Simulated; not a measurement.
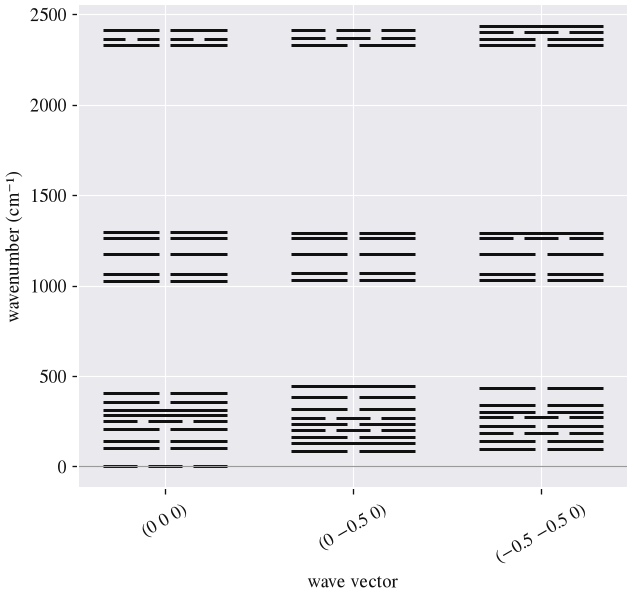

The figure shows the phonon frequencies at several wave vectors (in fractions of the reciprocal vectors of the given cell). Imaginary frequencies are drawn as negative.

Method: harmonic phonon frequencies at the irreducible points of a q mesh with atoms at rest in the given cell, q in fractions of the reciprocal cell vectors, no long-range term at q = 0, imaginary frequencies are negative, the first points where there are many; plane waves with PAW datasets. Level: PBE, no spin polarisation.

For which of these solids was it computed?
A. LiBH₄, Cc (No. 9), 8.5 Å³/atom
B. MgI₂, P-4m2 (No. 115), 48.1 Å³/atom
C. BeH₂, I-42d (No. 122), 7.0 Å³/atom

A, LiBH₄: modes from 0.0 to 2433.1 cm⁻¹. The others give: MgI₂, modes from 0.0 to 290.0 cm⁻¹; BeH₂, modes from 0.0 to 1811.9 cm⁻¹.

For BeH₂, limits of the calculation: vibrations at or below zero.

For LiBH₄, limits of the calculation: vibrations at or below zero.

For MgI₂, limits of the calculation: vibrations at or below zero.

Cost: 3 timed runs behind this (PBE phonon) took 7.4 to 13 min of wall time each, on one thread of Arm Neoverse V1 or Arm Neoverse V2. Launch command of the longest: `dft run input.yaml --threads 1 --pin off --max-ram 2560MiB --backend cpu --events-out ev --progress --plain --runs-dir out`. The hosts were shared, and the program was a development build.
